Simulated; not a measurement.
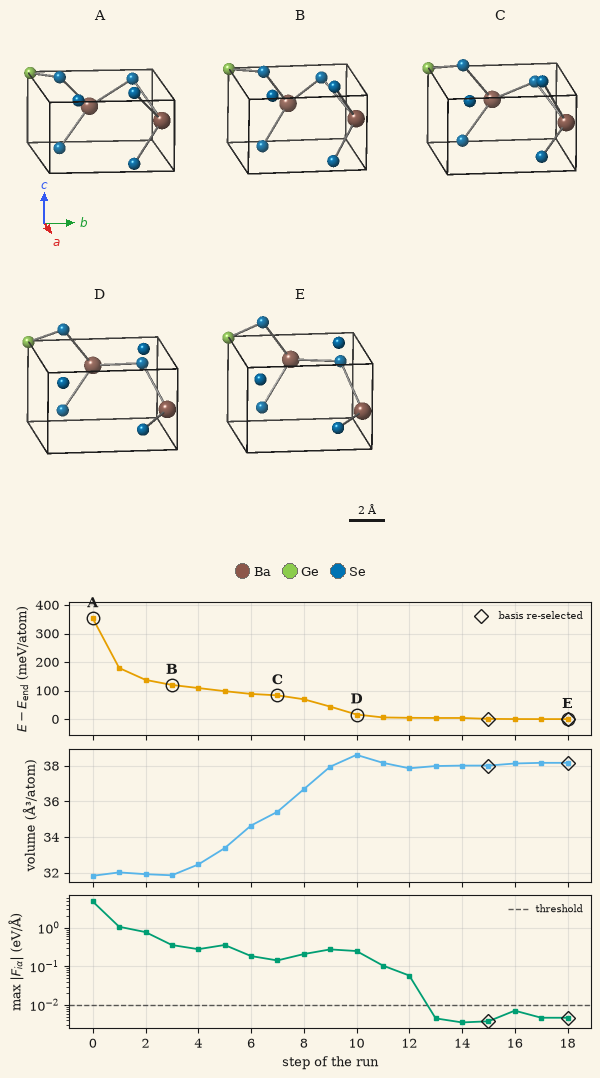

Frames of a relaxation of solid Ba₂GeSe₄ (built on the K2PdCl4-123 type type), marked on the history of the run. A ball-and-stick model of the cell of the calculation, seen slightly off an axis.

Case: shaken.

All numbers below come from DFT, PBEsol, plane waves, PAW. Settings: plane-wave cutoff 420 eV; k-point mesh 2 × 2 × 4; occupations fermi dirac; smearing width 0.05 eV; no spin polarisation; cell and atoms relaxed; force threshold 0.01 eV/Å; at most 120 steps.

> What happens along the run?

Over 16 accepted moves (18 points after the start) the energy falls by 353 meV per atom. Largest force component: 4.8 eV/Å at the start, 0.0047 eV/Å at the end. The pressure goes from 3.30 to 0.00 GPa. At 2 points the geometry stayed and the basis and grid were re-selected for the new cell (energy shift of 3.2 meV per atom at most each time). The largest moves relative to the cell, 1.23 Å, are those of Se atoms. Largest moves by element: Se 1.23 Å, Ba 1.17 Å, Ge 0.17 Å. The volume changes by +19.9 %, with a 7.305 → 7.271 Å (−0.5 %), b 7.246 → 7.271 Å (+0.3 %), c 4.213 → 5.054 Å (+20.0 %), α 90.8° → 90.0°, β 89.5° → 90.0°, γ 87.7° → 90.0°. Among the contacts that change: Ba–Se 3.367 → 5.746 Å, Ba–Se 3.537 → 5.743 Å, Ba–Se 3.585 → 5.743 Å, Ba–Se 3.757 → 5.744 Å. Bonds break, among them: Ba–Se (3.37 → 5.75 Å), Ba–Se (3.54 → 5.74 Å), Ba–Se (3.58 → 5.74 Å), Ba–Se (3.76 → 5.74 Å). Among the angles between lasting bonds that change: Se–Ba–Se 105.3° → 170.1°, Se–Ba–Se 111.6° → 170.0°, Se–Ge–Se 174.3° → 123.8°. The space group (tolerance 0.01 Å) goes from P1 (No. 1) to P-4 (No. 81). Cost: 95 s on 4 threads of Arm Neoverse V1, with other jobs on the host, peak memory 0.76 GiB. From step 0 to 3: a Se atom moves most (0.43 Å), energy −234 meV per atom. From step 3 to 7: a Se atom moves most (0.49 Å), volume +11.2 %, energy −36.4 meV per atom. From step 7 to 10: Ba and Se atoms move most (0.60 Å), volume +9.0 %, energy −67.2 meV per atom. From step 10 to 18: Ba atoms move most (0.19 Å), volume −1.2 %, energy −16.1 meV per atom.

```tsv
step	E − E(0), meV/atom	largest force component, eV/Å	pressure, GPa	volume, Å³/atom	note
0	0.00	4.8128	3.30	31.829	
1	-174.09	1.0688	-0.23	32.020	
2	-215.82	0.7770	-0.48	31.920	
3	-233.58	0.3593	-0.01	31.856	
4	-244.42	0.2805	0.12	32.463	
5	-255.30	0.3601	-0.22	33.379	
6	-265.12	0.1862	0.31	34.648	
7	-270.00	0.1433	0.28	35.420	
8	-283.81	0.2095	0.17	36.685	
9	-309.47	0.2767	-0.20	37.950	
10	-337.23	0.2512	-0.35	38.614	
11	-347.48	0.1056	-0.31	38.167	
12	-348.84	0.0582	0.23	37.862	
13	-349.40	0.0045	0.02	37.988	
14	-349.41	0.0036	-0.01	38.012	
15	-352.56	0.0038	0.13	38.012	same geometry, new basis
16	-353.17	0.0072	0.04	38.131	
17	-353.31	0.0047	0.00	38.167	
18	-353.31	0.0047	0.00	38.167	same geometry, new basis
```
